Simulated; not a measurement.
```cif
data_structure
_symmetry_space_group_name_H-M 'P 1'
_symmetry_Int_Tables_number 1
_cell_length_a 3.1240
_cell_length_b 3.1240
_cell_length_c 3.0218
_cell_angle_alpha 90.000
_cell_angle_beta 90.000
_cell_angle_gamma 90.000
_cell_volume 29.49
loop_
_atom_site_label
_atom_site_type_symbol
_atom_site_fract_x
_atom_site_fract_y
_atom_site_fract_z
_atom_site_occupancy
Zr1 Zr 0.50000 0.50000 0.00000 1
H1 H 0.50000 0.00000 0.50000 1
H2 H 0.00000 0.50000 0.50000 1
```

Space group P4/mmm; a structure generated by program, which may or may not match a known phase.

Level of theory: DFT PBE, scalar-relativistic, plane waves, PAW.

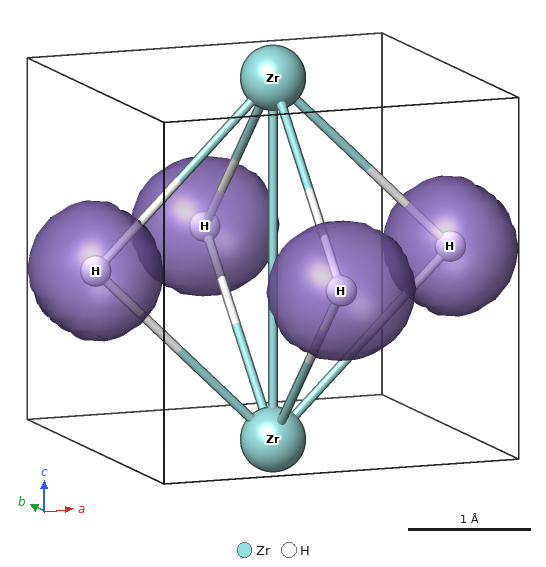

ZrH2. Isosurface of the ELF at 0.9 (purple), seen slightly off an axis. Core shells and regions of very low density are left out. Sticks mark near contacts.

In a PAW calculation such maps are meaningful between the atoms, not at the nuclei.

Question: Where are the electrons localised?

Answer: At this value the surface marks out two regions around hydrogen nuclei, counted in one cell of 3 atoms. Any copies at cell faces, edges or corners count once. Profiles from the grid: Zr–H (2.17 Å): the ELF climbs to about 1 towards the hydrogen. Zr–Zr (3.02 Å): the ELF is about 0.30 at the midpoint (no shared electron pair shows on this line).

Timing: a run of the PBE cell relaxation behind this (3 atoms in its input) took 40 s of wall time on one thread of Intel Xeon Platinum 8259CL (Skylake/Cascade Lake), with a peak memory of 0.46 GiB. Command: `dft run input.yaml --threads 1 --pin off --max-ram 2560MiB --backend cpu --events-out ev --progress --plain --runs-dir out`. The host was shared, and the program was a development build.
